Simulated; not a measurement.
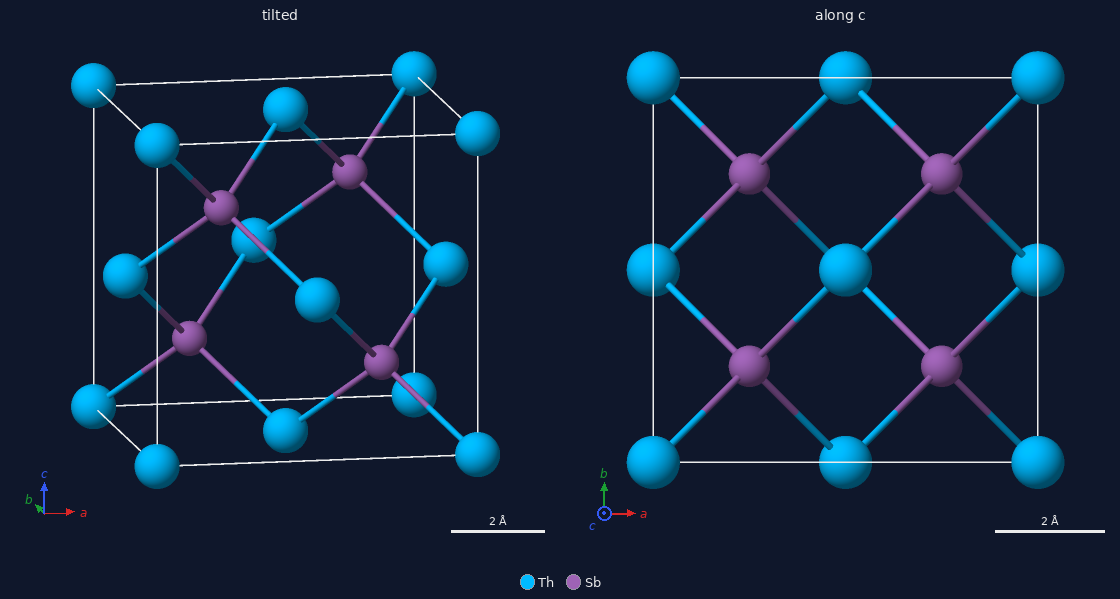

A ball-and-stick rendering, viewed slightly off an axis and along the c axis. The conventional unit cell is drawn as a box.

ThSb, zinc blende (sphalerite type), space group F-43m (No. 216), a = 7.083 Å, b = 7.083 Å, c = 7.083 Å, α = 90.00°, β = 90.00°, γ = 90.00°. The cell started as a structure type filled with these elements by a generator (whether the compound takes this form wasn't checked). Earlier steps of the study may have refined or changed the cell and positions. The program was used for an electronic-structure calculation on it.

This one geometry was computed with an electronic-structure code (DFT, plane waves, PAW) at five levels of theory: LDA, PBE with spin-orbit coupling, PBE, r2SCAN and PBEsol.

Q: Which level gives the highest pressure at this volume, and what does that say about its equilibrium volume?

A: Highest: PBE with spin-orbit coupling (0.0 GPa), PBE (0.0 GPa) and r2SCAN (-0.2 GPa), which points to the largest equilibrium volume. Lowest, with the smallest volume: LDA (-2.7 GPa). Levels within 0.5 GPa of each other can't be told apart.

Q: How does the band gap change with the level of theory?

A: All levels give a metal.

Q: Collect the results in a table.

A:
| level | cutoff (eV) | k-mesh of the run's cell | gap (eV) | pressure (GPa) |
| --- | --- | --- | --- | --- |
| LDA | 420 | 8×8×8 | metal | -2.7 |
| PBE with spin-orbit coupling | 420 | 8×8×8 | metal | 0.0 |
| PBE | 420 | 8×8×8 | metal | 0.0 |
| r2SCAN | 500 | 8×8×8 | metal | -0.2 |
| PBEsol | 420 | 8×8×8 | metal | -1.8 |

Gaps are taken on the k-mesh, the band path or extra points of each run.

Wall times with 2 atoms in the input: LDA single point, 3.8 s; PBEsol single point, 3.9 s; r2SCAN single point, 8.6 s; PBE single point with spin-orbit coupling, 21 s; PBE single point, 23 s. They ran on 2 threads of Arm Neoverse V1. Launch command: `dft run input.yaml --threads 2 --pin off --max-ram 3072MiB --backend cpu --events-out ev --progress --plain --runs-dir out`. This isn't a like-for-like benchmark. The hosts were shared with other jobs. The program was a development build.
